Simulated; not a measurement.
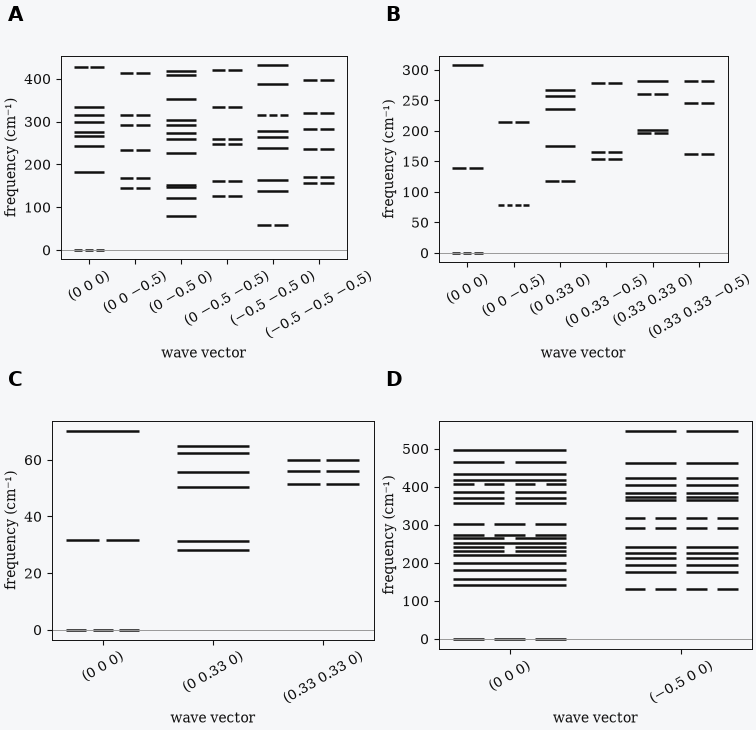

Each panel shows the phonon frequencies at several wave vectors (in fractions of the reciprocal vectors of the given cell) for one of these solids: Al, P6_3/mmc (No. 194), 16.7 Å³/atom; Ba, P6_3/mmc (No. 194), 64.3 Å³/atom; LiSi, Cmcm (No. 63), 17.3 Å³/atom; MgF₂, Pbcn (No. 60), 11.2 Å³/atom.

How it was computed, with an electronic-structure code: harmonic phonon frequencies at the irreducible points of a q mesh with atoms at rest in the given cell, q in fractions of the reciprocal cell vectors, no long-range term at q = 0, imaginary frequencies are negative, the first points where there are many; plane waves with PAW datasets. Level: PBE, no spin polarisation.

Question: Which panel belongs to which solid?

Answer: A is LiSi (modes from 0.0 to 431.7 cm⁻¹); B is Al (modes from 0.0 to 307.4 cm⁻¹); C is Ba (modes from 0.0 to 70.2 cm⁻¹); D is MgF₂ (modes from 0.0 to 545.7 cm⁻¹).

For Al, limits of the calculation: levels loosely converged; metal sensitive to the k mesh; structure snapped to symmetry.

For Ba, limits of the calculation: metal sensitive to the k mesh.

For LiSi, limits of the calculation: metal sensitive to the k mesh.

Time and hardware: 4 timed runs behind this (PBE phonon) took 5.9 to 27 min of wall time each, on one thread of Arm Neoverse V1 or Arm Neoverse V2. Launch command: `dft run input.yaml --threads 1 --pin off --max-ram 2560MiB --backend cpu --events-out ev --progress --plain --runs-dir out`. The hosts were shared, so the times are rough. The program was a development build.
